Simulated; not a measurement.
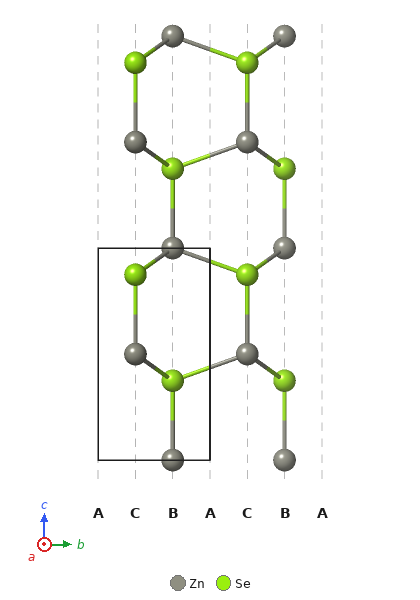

The picture looks along a close-packed row of the hexagonal mesh; c points upwards. The dashed lines mark the three columns A (0, 0), B (1/3, 2/3) and C (2/3, 1/3). The sequence starts with the first layer at or above the cell's origin.

ZnSe (space group P6_3mc, No. 186). Coordinates: the geometry relaxed with the program, DFT, PBE, plane waves, PAW; the starting structure was generated, so it need not be a known form of this composition.

**Give the sequence of layers in one repeat, with element and column.**

Zn(B) – Se(B) – Zn(C) – Se(C) (four layers in 6.65 Å).

**How are the Se layers alone stacked?**

Se layers alone: BC, the hexagonal close-packed type.

**Which positions between or in the Se layers do the other atoms fill?**

Zn: two tetrahedral sites (per hexagonal cell).

**What short polytype symbol fits?**

Polytype symbol 2H, the symbol of a tetrahedral polytype (number of double layers in the repeat and lattice).

Heights of the layers:

```json
{"layer": "1", "atoms (column)": "Zn(B)", "height (Å)": "0.00", "to next (Å)": "2.49"}
{"layer": "2", "atoms (column)": "Se(B)", "height (Å)": "2.49", "to next (Å)": "0.84"}
{"layer": "3", "atoms (column)": "Zn(C)", "height (Å)": "3.33", "to next (Å)": "2.49"}
{"layer": "4", "atoms (column)": "Se(C)", "height (Å)": "5.81", "to next (Å)": "0.84"}
```

Time and hardware: a run of the PBE relaxation behind this (4 atoms in its input) took 73 s of wall time on 2 threads (processor not recorded). The program was a development build.
